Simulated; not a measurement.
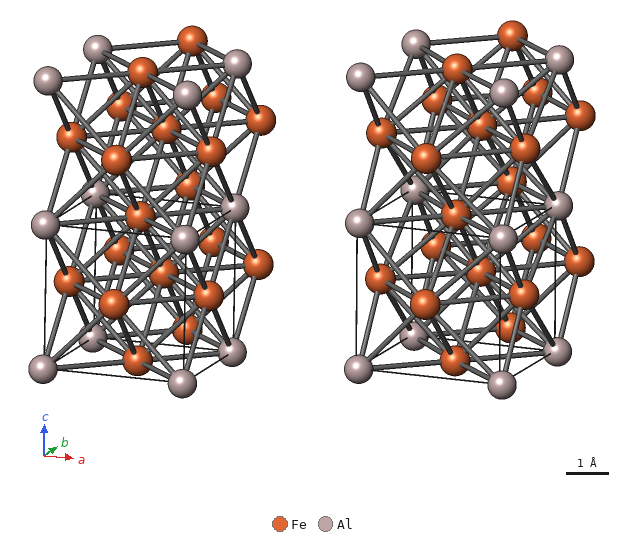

Two geometries of a crystal of AlFe3 (a generated structure, set up in P1), drawn at one scale. One is the start of a relaxation, the other its converged end. The picture is a ball-and-stick view of the cell of the calculation, repeated 1 × 2 × 2 with one cell outlined, seen slightly off an axis.

Method: DFT, PAW plane waves, LDA. Settings: plane-wave cutoff 420 eV; k-point mesh 5 × 5 × 5; occupations fermi dirac; smearing width 0.1 eV; mesh shifted by (0.5, 0.5, 0.5); collinear spin; cell and atoms relaxed; force threshold 0.03 eV/Å; at most 60 steps.

> Which geometry has the lower energy?

The left one is the relaxed one. The start is a substituted structure. The atom that moves furthest relative to the cell is a Fe atom (0.13 Å roughly along [0 3 −1]). By element the largest moves are Fe 0.13 Å, Al 0.11 Å. The drawn cell changes as follows: a 3.636 → 3.572 Å (−1.8 %), b 3.577 → 3.479 Å (−2.7 %), c 3.602 → 3.571 Å (−0.9 %), α 88.9° → 90.0°, β 91.6° → 90.0°, γ 86.5° → 90.0°; the volume changes by −5.1 %. Near-neighbour distances that change, for instance: Al–Fe 2.721 → 2.493 Å, Fe–Fe 2.711 → 2.493 Å, Al–Fe 2.682 → 2.493 Å, Al–Fe 2.327 → 2.493 Å. The space group (tolerance 0.01 Å) goes from P1 (No. 1) to P4/mmm (No. 123). Over 5 accepted moves (7 points after the start) the energy falls by 0.389 eV per cell of the calculation. The largest force component goes from 1.8 to 0.00064 eV/Å. The pressure goes from −5.99 to 0.00 GPa. The SCF was repeated twice at an unchanged geometry on a basis and grid sized afresh for the cell, which shifted the energy by 1.1 meV per cell of the calculation at most. The program noted that the starting moments weren't kept. Cost: 2.8 min on 2 threads of Arm Neoverse V1, on a shared host, peak memory 0.51 GiB.
